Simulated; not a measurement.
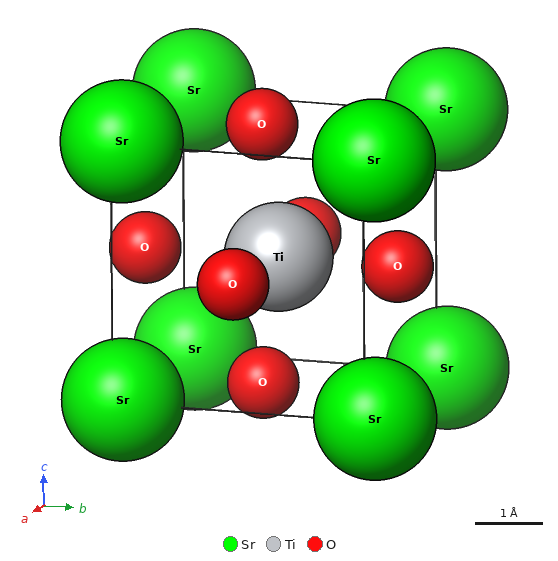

Drawn in the spheres-only manner and seen slightly off an axis. The simulation cell is outlined; an atom on or near a face, edge or corner is repeated at each equivalent position.

```yaml
crystal:
  lattice:
    - [3.94109, -0.00013, 0.03323]
    - [-0.00013, 3.94639, -0.03410]
    - [0.03338, -0.03425, 3.97994]
  atoms:
    - { symbol: Sr, position: [0.98072, 0.03595, 0.00873] }
    - { symbol: Ti, position: [0.47973, 0.51189, 0.49808] }
    - { symbol: O, position: [0.50700, 0.45674, 0.01268] }
    - { symbol: O, position: [0.50832, 0.99172, 0.50150] }
    - { symbol: O, position: [0.04989, 0.49469, 0.50304] }
```

The calculation used DFT, PAW plane waves, r2SCAN, with a cutoff energy of 500 eV, 5×5×5 k-mesh, Methfessel-Paxton smearing of 0.029 eV, collinear spins.

**How charged are the atoms, by the Bader scheme?**

Sr +1.63 e; Ti +2.29 e; O -1.35 to -1.24 e.

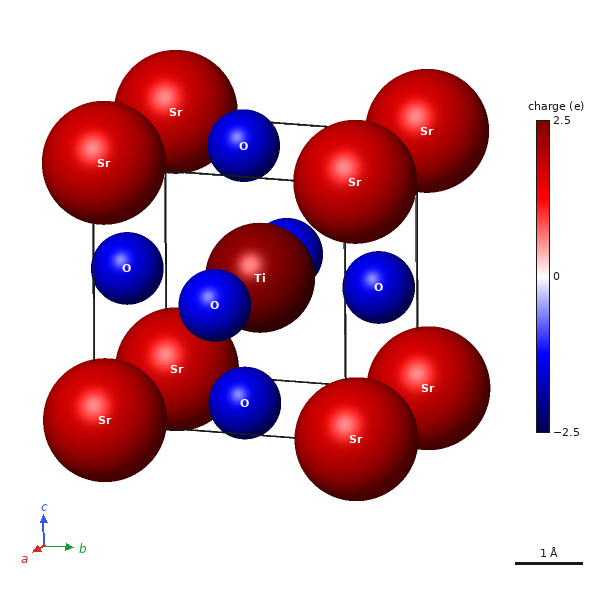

The atoms coloured by those charges.

The model is a generated cell, made by substituting some atoms of a known structure, with the atoms shaken; its atoms and cell weren't optimised. An electronic-structure calculation with the program was run on it.

At this level of theory the cell isn't at rest (forces up to 3.5 eV/Å), so its distances can differ from those at equilibrium, the more so the softer the solid.

Cost: the run behind this (5 atoms in its input) took 65 s on one thread (processor not recorded). The program was a development build.
